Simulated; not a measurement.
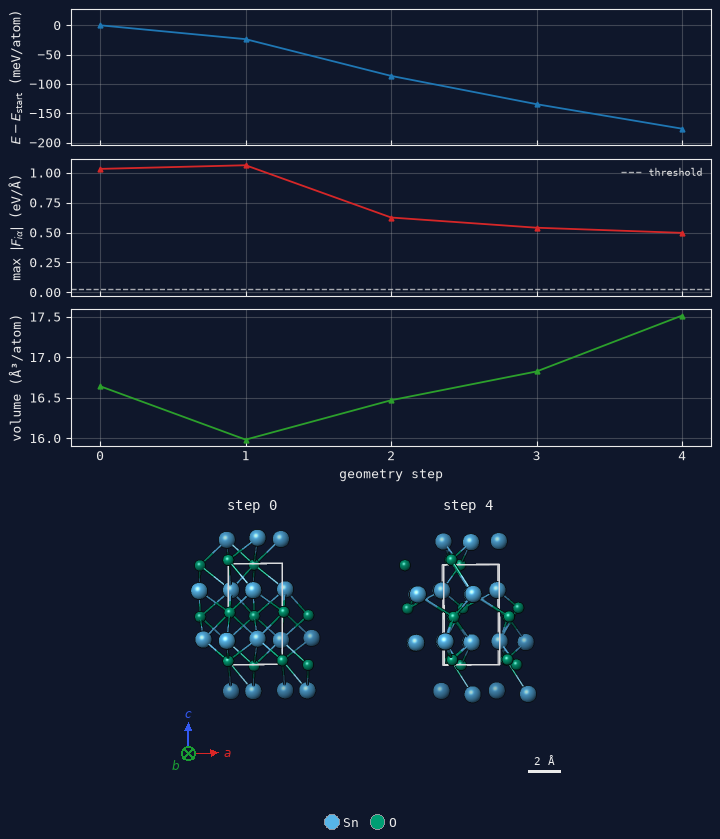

First and last geometry of a relaxation of a crystal of SnO (a generated structure, set up in P1) (coarse preliminary run), with the history of the run. The picture is a ball-and-stick view of the cell of the calculation, seen along the b axis.

All numbers below come from an electronic-structure code, DFT PBE, scalar-relativistic, plane waves, PAW. Settings: plane-wave cutoff 420 eV; k-point mesh 6 × 4 × 4; occupations gaussian; smearing width 0.2 eV; no spin polarisation; cell and atoms relaxed; force threshold 0.025 eV/Å; at most 60 steps.

What do the curves and the structures tell?

Answer. The run was cut off at its time limit before the relaxation converged, so the last structure is only a point on the way. Over 4 geometry steps the energy falls by 176 meV per atom. Largest force component: 1 eV/Å at the start, 0.5 eV/Å at the end. The pressure goes from −0.70 to 1.01 GPa. The atom that moves furthest relative to the cell is an O atom (0.72 Å roughly along [−3 0 2]). Largest moves by element: O 0.72 Å, Sn 0.32 Å. The volume changes by +5.2 %, with a 3.483 → 3.572 Å (+2.5 %), b 5.882 → 6.091 Å (+3.6 %), c 6.501 → 6.451 Å (−0.8 %), α 89.8° → 90.0°, β 89.2° → 90.0°, γ 91.5° → 93.1°. Among the contacts that change: O–Sn 2.471 → 3.304 Å, O–Sn 2.653 → 3.287 Å, O–Sn 2.461 → 3.086 Å, O–Sn 2.651 → 2.051 Å. Near contacts open: O–Sn (2.47 → 3.30 Å). Bond angles that change, for instance: Sn–O–Sn 99.1° → 117.8°, O–Sn–O 84.4° → 91.4°, O–Sn–O 85.8° → 81.4°. The space group stays P1 (No. 1).

Run time: the PBE cell relaxation behind this (8 atoms in its input) was stopped at its time limit after 5.8 min of wall time on one thread of Arm Neoverse N1, with a peak memory of 0.5 GiB. Launch command: `dft run input.yaml --threads 1 --pin off --max-ram 2048MiB --backend cpu --events-out ev --progress --plain --runs-dir out`. The host was shared, so the time is rough. The program was a development build.
